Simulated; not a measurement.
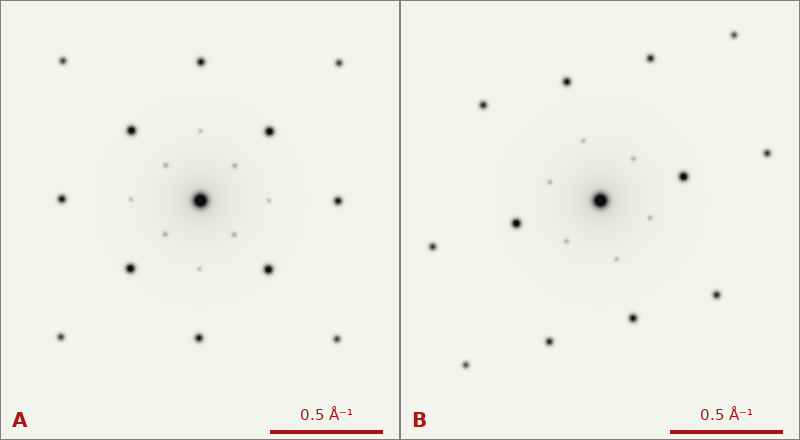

Kinematic electron diffraction patterns (120 kV, B = 0.5 Å², same scale, each along a low-index zone) of two structures of composition Sn3Pd, each relaxed at zero pressure with the program, DFT PBE, scalar-relativistic, plane waves, PAW.

The structures (standard cells):
1. Fm-3m (No. 225), a = 7.239 Å, 16 atoms; generated start, possibly hypothetical
2. Pm-3m (No. 221), a = 4.553 Å, 4 atoms; generated start, possibly hypothetical

Which pattern belongs to which structure, and along which zone?

Answer. A is structure 2 along [001] or an equivalent direction: square net of 1 0 0 (weak) at d = 4.55 Å and 0 1 0 (weak) at d = 4.55 Å, 90.0° apart (some points of this net are extinct or too weak to see). B is structure 1 along [110] or an equivalent direction: centred rectangular net of -1 1 -1 (weak) at d = 4.18 Å and -1 1 1 (weak) at d = 4.18 Å, 70.5° apart (some points of this net are extinct or too weak to see).

Which structure lies lowest at this level of theory, and by how much?

Answer. Structure 2 (Pm-3m, 23.60 Å³ an atom) is the lowest of these; structure 1 (Fm-3m, 23.71 Å³ an atom) lies about 21 meV an atom higher. These are static energies at 0 K; other structures, not shown, may lie lower still.

Timing: of two timed runs behind this (PBE cell relaxation; inputs of 4 atoms), the shorter took 54 s of wall time and the longer 76 s, on one thread of Arm Neoverse V1. Launch command: `dft run input.yaml --threads 1 --pin off --max-ram 2560MiB --backend cpu --events-out ev --progress --plain --runs-dir out`. The hosts were shared, so the times are rough. The program was a development build.
